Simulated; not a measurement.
Input

```
crystal:
  lattice:
    - [5.24058, 0.0, 0.0]
    - [0.0, 5.24058, 0.0]
    - [0.0, 0.0, 2.65536]
  atoms:
    - { symbol: Ge, position: [0.0, 0.0, 0.0] }
    - { symbol: Ge, position: [0.0, 0.5, 0.0] }
    - { symbol: Ge, position: [0.5, 0.0, 0.0] }
hamiltonian:
  xc: revpbe
  pseudopotentials: { kind: paw }
kpoints:
  mp_grid: { grid: [5, 5, 10] }
scf:
  occupations: { method: fermi_dirac, width: 0.05 }
output:
  forces: true
  stress: true
  eigenvalues: true
  write_density: true
  write_potential: true
  elf: true
  volumetric_format: npy
relax:
  f_tol: 0.01
  max_steps: 40
  cell: { stress_tol: 0.05 }
```

Launched as:

```sh
dft run input.yaml --threads 2 --pin off --max-ram 5632MiB --backend cpu --events-out ev --progress --plain --runs-dir out
```

Below, planes, directions and counts refer to the conventional cell (a = 5.27 Å, b = 5.27 Å, c = 2.67 Å, α = 90.00°, β = 90.00°, γ = 90.00°).

The fields are those of the relaxed geometry.

Space group P4/mmm; a generated structure, not necessarily the stable one.

The calculation used Kohn-Sham DFT of a periodic cell, revPBE, built-in PAW.

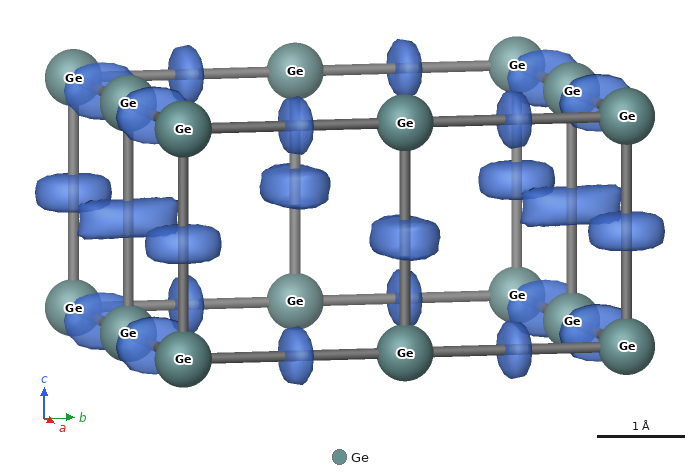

Ge. Isosurface of the ELF at 0.55 (blue), seen slightly off an axis. Only the valence region is drawn (cores and ρ < 0.01 e/Å³ removed). Sticks mark near contacts.

**Where are the electrons localised?**

The surface consists of seven regions between bonded Ge–Ge atoms, counted in one cell of 3 atoms. Any copies at cell faces, edges or corners count once.

Values along some short contacts:
Ge–Ge (2.63 Å): the ELF peaks at about 0.60 between the atoms.

**Does the calculation make it a metal, or give it a gap?**

It is metallic or semimetallic at this level of theory: no gap opens.

The revPBE cell relaxation behind this (3 atoms in its input) needed 9.6 s on 2 threads of Arm Neoverse V1, with a peak memory of 0.37 GiB. The host was shared with other jobs. The program was a development build.
